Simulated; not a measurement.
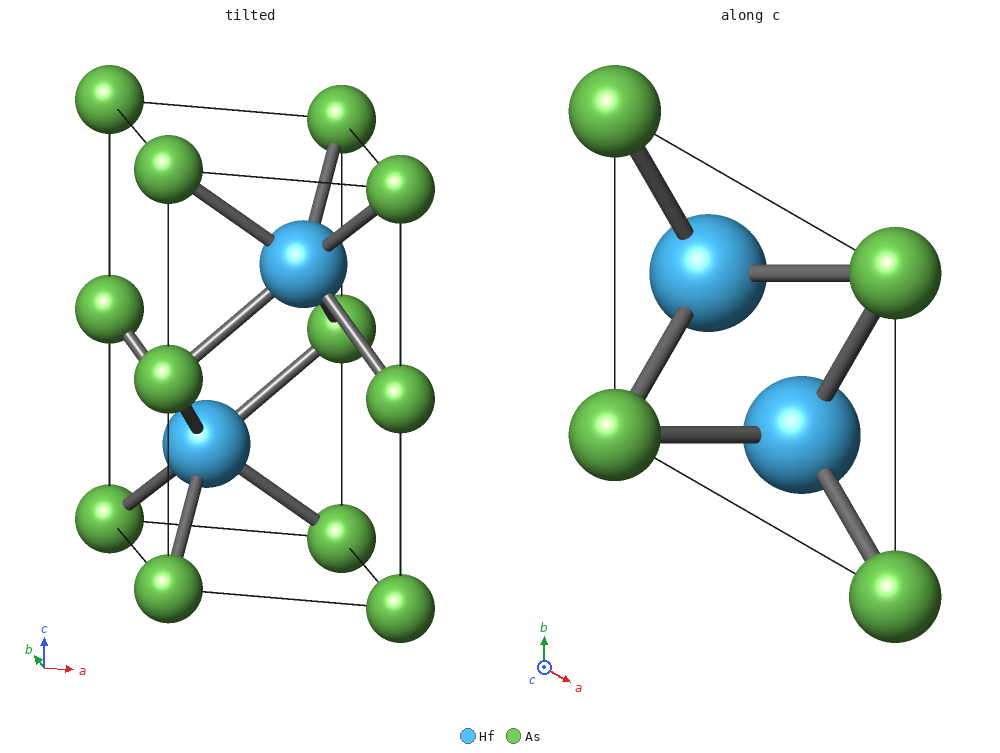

An orthographic ball-and-stick view of the structure, slightly off an axis and along the c axis. The simulation cell is drawn as a box.

Here is the input:
```yaml
crystal:
  lattice:
    - [3.7073300204, 0.0, 0.0]
    - [-1.8536650102, 3.2106419779, 0.0]
    - [0.0, 0.0, 6.7535165968]
  atoms:
    - { symbol: Hf, position: [0.3333333333, 0.6666666667, 0.25] }
    - { symbol: Hf, position: [0.6666666667, 0.3333333333, 0.75] }
    - { symbol: As, position: [0.0, 0.0, 0.0] }
    - { symbol: As, position: [0.0, 0.0, 0.5] }
basis:
  ecutwfc: 500
  ecutrho_ratio: 4
kpoints:
  mp_grid: { grid: [10, 10, 6] }
hamiltonian:
  xc: r2scan
scf:
  occupations: { method: gaussian, width: 0.05 }
output:
  forces: true
  stress: true
  eigenvalues: true
  populations: true
  write_density: true
  write_potential: true
  elf: true
  volumetric_format: npy
```
Run as:
```sh
dft run input.yaml --threads 2 --pin off --max-ram 2662MiB --backend cpu --events-out ev --progress --plain --runs-dir out
```

Setup: DFT r2SCAN, scalar-relativistic, plane waves, PAW; a kinetic-energy cutoff of 500 eV, 10×10×6 k-points, Gaussian smearing of 0.05 eV, no spin polarisation.

Is it conducting or gapped at this level?

Answer. No gap: in this calculation bands cross the Fermi level.

State the hydrostatic pressure.

Answer. The computed pressure is -1.7 GPa (stretched: it would shrink). The stress isn't hydrostatic: its largest component is 2.3 GPa in size.

It goes back to a structure type filled with these elements by a generator (whether the compound takes this form wasn't checked). Earlier steps of the study, as a rule a relaxation of our own, may have changed the cell and positions, so they can lie some per cent off the listed ones. It was run through an electronic-structure code as a DFT input.

The r2SCAN single point behind this (4 atoms in its input) needed 20 s on 2 threads of Arm Neoverse V1, with a peak memory of 0.68 GiB. The host was shared, so the time is rough. The program was a development build.
